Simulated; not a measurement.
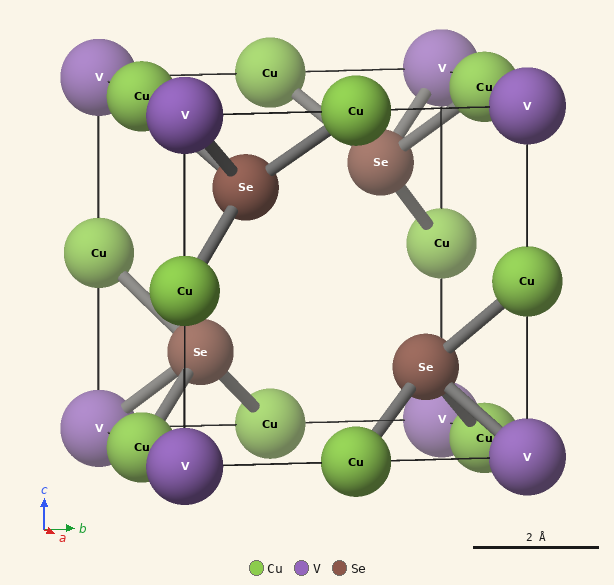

Structure drawing (ball-and-stick), viewed slightly off an axis. Thin lines show the conventional unit cell, with boundary atoms drawn in all their periodic places. Cell: a = 5.66 Å, b = 5.66 Å, c = 5.66 Å, α = 90.00°, β = 90.00°, γ = 90.00°.

Note that this is a generated cell, made by putting these elements into a known structure type (the compound may or may not exist in this form), and that it hasn't been relaxed. It was run through an electronic-structure code as a DFT input.

**Explain the picture.**

Formula: VCu3Se4. The atoms follow space group P-43m (No. 215); the Bravais lattice is primitive cubic. With Z = 1, the cell contains 1 V, 3 Cu, 4 Se. Cu is linked to four Se in a distorted tetrahedral arrangement at about 2.4 Å. Each V atom is coordinated by four Se in a tetrahedral arrangement at about 2.3 Å. Se is surrounded by three Cu and one V (about 2.4 Å to Cu, 2.3 Å to V). Not all metal-metal contacts are counted. The bonds build a three-dimensional framework.

Run with an electronic-structure code, DFT, PAW plane waves, PBE and these settings: a 420 eV plane-wave basis, the zone sampled with 5×5×5 points, Gaussian smearing of 0.027 eV, no spin polarisation.

**Does it come out as a metal, or with a gap?**

A semiconductor at this level, with a gap of 1.00 eV on the k-mesh.

**Give the Bader charge of each element.**

V +1.27 e; Cu +0.35 e; Se -0.58 e.

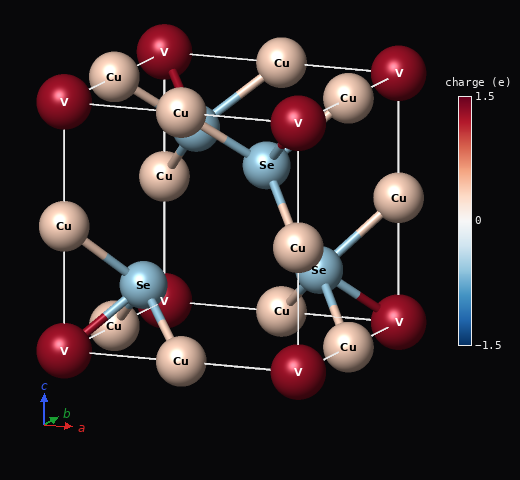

The atoms coloured by those charges. The run's cell of 8 atoms is drawn.

**Is the structure relaxed at this level of theory?**

No. The largest force is 0.60 eV/Å, on Se. The pressure is 1.4 GPa, so the cell would expand.

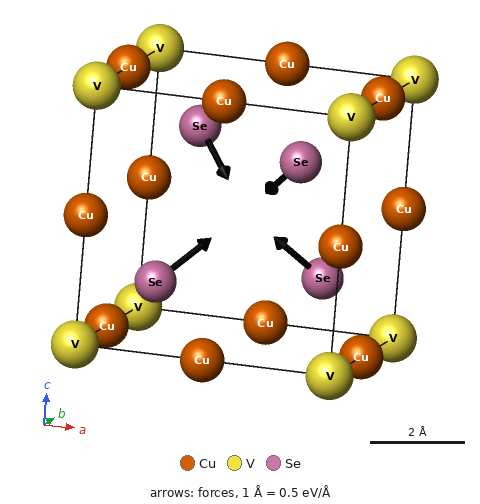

The forces as arrows. The run's cell of 8 atoms is drawn.

Cost: the run behind this (8 atoms in its input) took 1.7 min of wall time on one thread (processor not recorded). The program was a development build.
